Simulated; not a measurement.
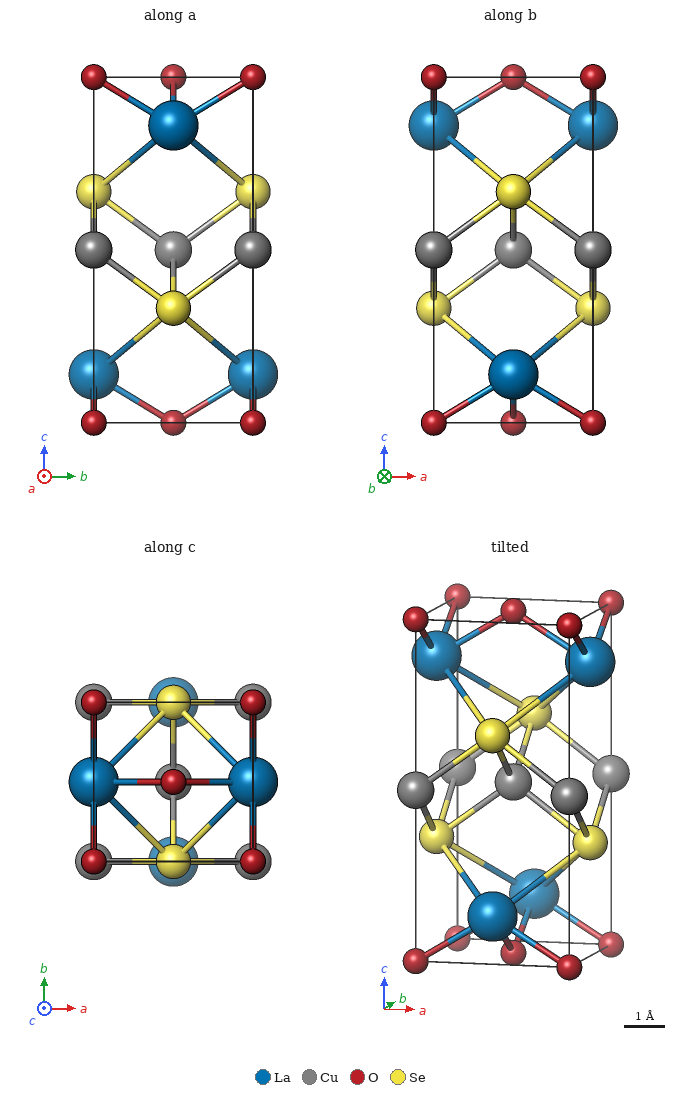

The figure gives a ball-and-stick picture of the atoms, viewed along the a axis, along the b axis, along the c axis and slightly off an axis. Lines trace the edges of the conventional unit cell.

Lattice parameters: a = 4.0755 Å, b = 4.0755 Å, c = 8.8498 Å, α = 90.000°, β = 90.000°, γ = 90.000°.

> Transcribe the picture into a CIF with its space group and independent sites, with free fractional coordinates to two decimals.

```cif
data_structure
_symmetry_space_group_name_H-M 'P 4/n m m :1'
_symmetry_Int_Tables_number 129
_cell_length_a 4.0755
_cell_length_b 4.0755
_cell_length_c 8.8498
_cell_angle_alpha 90.000
_cell_angle_beta 90.000
_cell_angle_gamma 90.000
_cell_volume 146.99
loop_
_atom_site_label
_atom_site_type_symbol
_atom_site_symmetry_multiplicity
_atom_site_Wyckoff_symbol
_atom_site_fract_x
_atom_site_fract_y
_atom_site_fract_z
_atom_site_occupancy
La1 La 2 c 0.50 0.00 0.14 1
Cu1 Cu 2 b 0.00 0.00 0.50 1
O1 O 2 a 0.00 0.00 0.00 1
Se1 Se 2 c 0.50 0.00 0.67 1
```

Origin of the cell: a structure type filled with these elements by a generator (whether the compound takes this form wasn't checked). Earlier steps of the study, as a rule a relaxation of our own, may have changed the cell and positions, so they can lie some per cent off the listed ones. A calculation with the program used it as input.

Time and hardware: the run behind this (8 atoms in its input) took 5.1 s on 8 threads of Intel Xeon 6975P-C (Granite Rapids), with a peak memory of 0.91 GiB. The command was `dft run input.yaml --threads 8 --pin off --max-ram 14336MiB --backend cpu --events-out ev --progress --plain --runs-dir out`. The host was shared, and the program was a development build.
